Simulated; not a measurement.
System: rocksalt MgO, space group Fm-3m (No. 225), 2 atoms in the primitive cell, relaxed with r2SCAN; unstrained, cubic a = 4.204 Å. The cell is sheared in the xy plane (engineering strain); symmetry fixes the atoms. Points keep the names of the unstrained cell; those that the strain makes unlike carry their directions on the cubic axes x, y, z. Computed with an electronic-structure code: PBE, built-in PAW set, no spin polarisation, no spin-orbit coupling, 10×10×10 k mesh, 420 eV cutoff, Fermi-Dirac smearing of 0.02 eV.

At 0 % the lowest conduction levels at the points plotted lie 4.80 eV (Γ), 7.95 eV (L [11−1]/[111]) and 7.95 eV (L [1−1−1]/[1−11]) above the valence top at Γ.

> How does each level move from −5 % to +5.36 %?

Γ goes from 4.58 through a maximum of 4.80 eV near 0 % to 4.56 eV, L [11−1]/[111] goes from 7.58 through a maximum of 7.95 eV near 0 % to 7.91 eV and L [1−1−1]/[1−11] goes from 7.91 through a maximum of 7.95 eV near 0 % to 7.55 eV. Unstrained, the L points are equivalent. At +5.36 % the lowest conduction level is 7.55 eV at L [1−1−1]/[1−11] and 7.91 eV at L [11−1]/[111] above the valence top, a splitting of 0.36 eV, or 67 meV for each 1 % of strain on average. The lowest is the one at Γ, over the whole range, so among these points the gap stays direct.

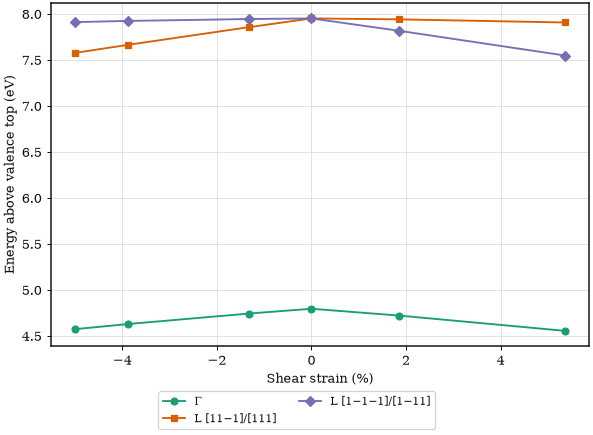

Lowest conduction level at each named k point, counted from the valence-band top at Γ.

| strain | Γ (eV) | L [11−1]/[111] (eV) | L [1−1−1]/[1−11] (eV) |
| --- | --- | --- | --- |
| −5 % | 4.58 | 7.58 | 7.91 |
| −3.88 % | 4.63 | 7.67 | 7.93 |
| −1.33 % | 4.74 | 7.86 | 7.95 |
| 0 % | 4.80 | 7.95 | 7.95 |
| +1.85 % | 4.72 | 7.94 | 7.82 |
| +5.36 % | 4.56 | 7.91 | 7.55 |

The strain splits the threefold valence top at Γ, and levels count from its highest part. LDA, GGA and most meta-GGA functionals understate gaps.

Run times: 6 timed runs behind this (PBE single point; inputs of 2 atoms) needed 0.32 to 1.4 s of wall time each (median 0.98 s), on 4 threads of Intel Xeon Platinum 8259CL (Skylake/Cascade Lake) or Intel Xeon Platinum 8488C (Sapphire Rapids), where recorded. Launch command of the longest: `dft run input.yaml --threads 4 --pin off --max-ram 3686MiB --backend cpu --events-out ev --progress --plain --runs-dir out`. Some hosts were shared, so the times are rough. The program was a development build.
